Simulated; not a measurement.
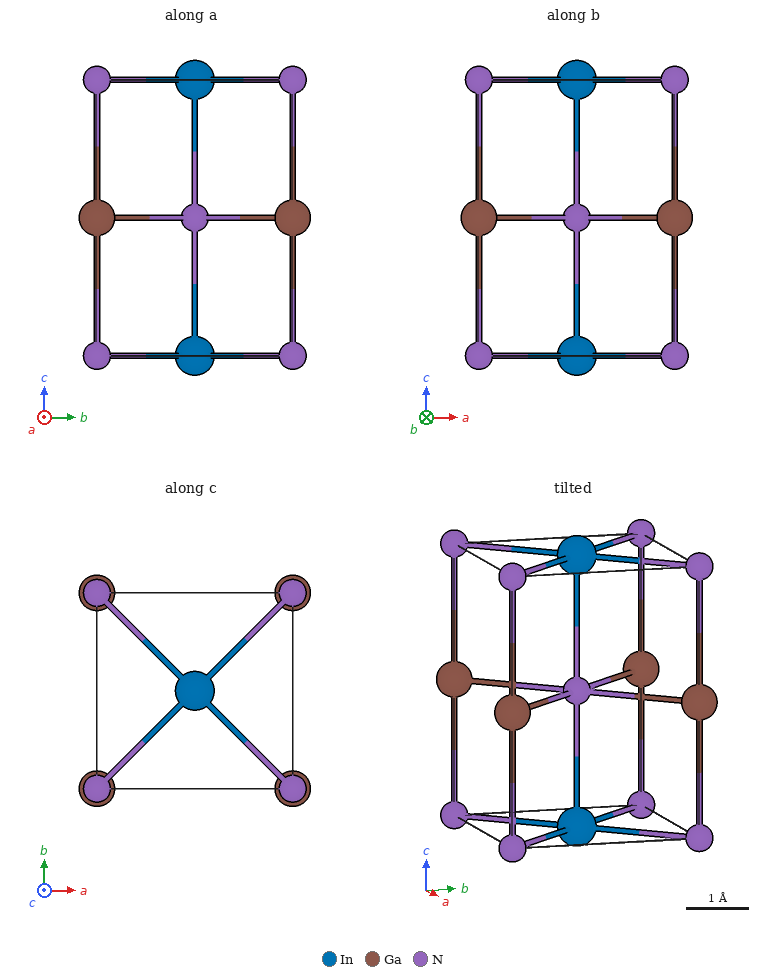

Crystal structure, ball-and-stick style, seen along the a axis, along the b axis, along the c axis and slightly off an axis. The frame is the conventional unit cell; atoms at its boundary are shown with their periodic copies.

Lattice parameters: a = 3.2038 Å, b = 3.2038 Å, c = 4.5177 Å, α = 90.000°, β = 90.000°, γ = 90.000°.

Question: Record the structure as a CIF in P1 with every atom of the cell.

Answer:
```cif
data_structure
_symmetry_space_group_name_H-M 'P 1'
_symmetry_Int_Tables_number 1
_cell_length_a 3.2038
_cell_length_b 3.2038
_cell_length_c 4.5177
_cell_angle_alpha 90.000
_cell_angle_beta 90.000
_cell_angle_gamma 90.000
_cell_volume 46.37
loop_
_atom_site_label
_atom_site_type_symbol
_atom_site_fract_x
_atom_site_fract_y
_atom_site_fract_z
_atom_site_occupancy
In1 In 0.5000 0.5000 0.0000 1
Ga1 Ga 0.0000 0.0000 0.5000 1
N1 N 0.0000 0.0000 0.0000 1
N2 N 0.5000 0.5000 0.5000 1
```

Origin of the cell: a structure type filled with these elements by a generator (whether the compound takes this form wasn't checked). Cell shown after relaxation with DFT PBE, scalar-relativistic, plane waves, PAW.

The PBE cell relaxation behind this (4 atoms in its input) took 71 s of wall time on one thread of Arm Neoverse V1, with a peak memory of 0.48 GiB. The command was `dft run input.yaml --threads 1 --pin off --max-ram 2560MiB --backend cpu --events-out ev --progress --plain --runs-dir out`. The host was shared, and the program was a development build.
